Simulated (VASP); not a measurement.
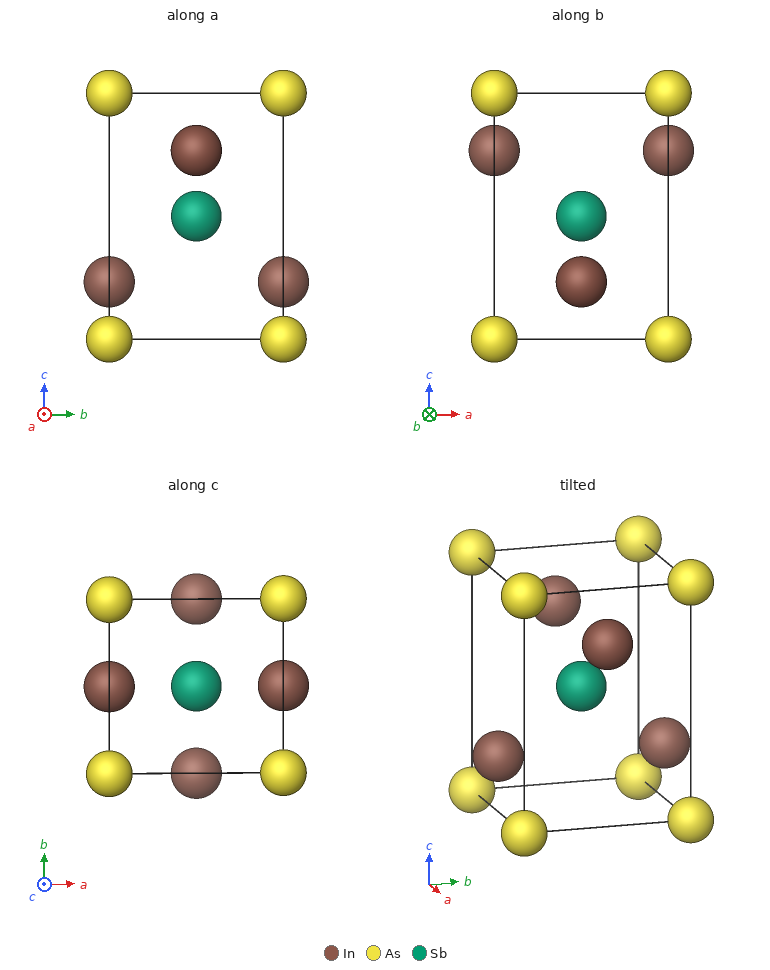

The crystal in a spheres-only representation, seen along the a axis, along the b axis, along the c axis and slightly off an axis. Lines trace the edges of the unit cell.

Lattice parameters: a = 4.4824 Å, b = 4.4824 Å, c = 6.3331 Å, α = 90.000°, β = 90.000°, γ = 89.645°.

**Convert the drawing into a CIF in P1 with every atom of the cell, with free fractional coordinates to two decimals.**

```cif
data_structure
_symmetry_space_group_name_H-M 'P 1'
_symmetry_Int_Tables_number 1
_cell_length_a 4.4824
_cell_length_b 4.4824
_cell_length_c 6.3331
_cell_angle_alpha 90.000
_cell_angle_beta 90.000
_cell_angle_gamma 89.645
_cell_volume 127.24
loop_
_atom_site_label
_atom_site_type_symbol
_atom_site_fract_x
_atom_site_fract_y
_atom_site_fract_z
_atom_site_occupancy
In1 In 0.50 0.00 0.23 1
As1 As 0.00 0.00 0.00 1
In2 In 0.00 0.50 0.77 1
Sb1 Sb 0.50 0.50 0.50 1
```

Starting structure: a structure type filled with these elements by a generator (whether the compound takes this form wasn't checked). The cell was then strained or its atoms displaced on purpose. It was run through VASP as a DFT input.

Run time: the PBE single point behind this (4 atoms in its input) took 2.2 min of wall time on one MPI rank of Intel Xeon Platinum 8488C. Launch command: `mpirun -np 1 vasp_std`. The host was shared with other jobs.
